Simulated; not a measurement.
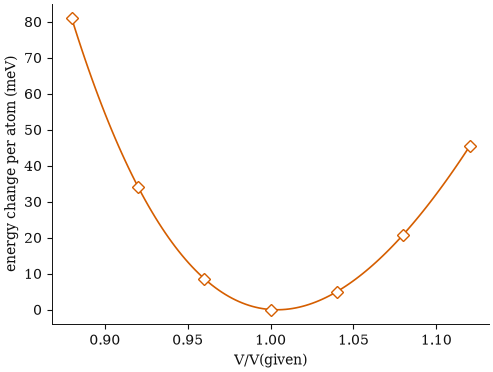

Plotted: energy change per atom against V/V(given) for Sb, space group Im-3m (No. 229).

Starting cell:
```xyz
1
Lattice="-1.9562 1.9562 1.9562 1.9562 -1.9562 1.9562 1.9562 1.9562 -1.9562" Properties=species:S:1:pos:R:3 pbc="T T T"
Sb    0.0000    0.0000    0.0000
```

How it was computed, with an electronic-structure code: plane-wave DFT, scalar-relativistic PAW made under PBE with cores redone for the functional, no dispersion; the given relaxed cell is scaled uniformly, energy at zero smearing counts from the unscaled cell, pressure at the given Fermi-Dirac smearing is positive in compression. Level: BLYP, no spin polarisation.

- wave cutoff: 420 eV
- smearing width: 0.1 eV
- k mesh: 13×13×13

V(given) is 29.94 Å³/atom.

This calculation gives: equilibrium volume 30.06 Å³/atom and bulk modulus 44.4 GPa.

Now the level changes from BLYP to RPBE, each curve being scaled from that level's own relaxed cell. What happens?

The equilibrium volume falls from 30.06 to 27.81 Å³/atom (−7.5 %) and the bulk modulus rises from 44.4 to 54.0 GPa (+22 %).

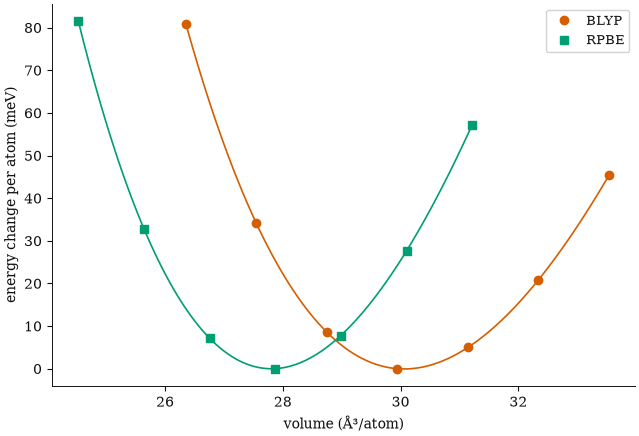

The two results together.

V0 and the bulk modulus come from third-order Birch–Murnaghan fits.

Wall-clock times: BLYP equation of state (7 runs), 0.82 to 1.2 s each on 2 threads (processor not recorded); RPBE equation of state (7 runs), 0.92 to 1.2 s each on 2 threads of Arm Neoverse V1. The times give a sense of scale, and aren't a controlled comparison. Some hosts were shared, so the times are rough. The program was a development build.
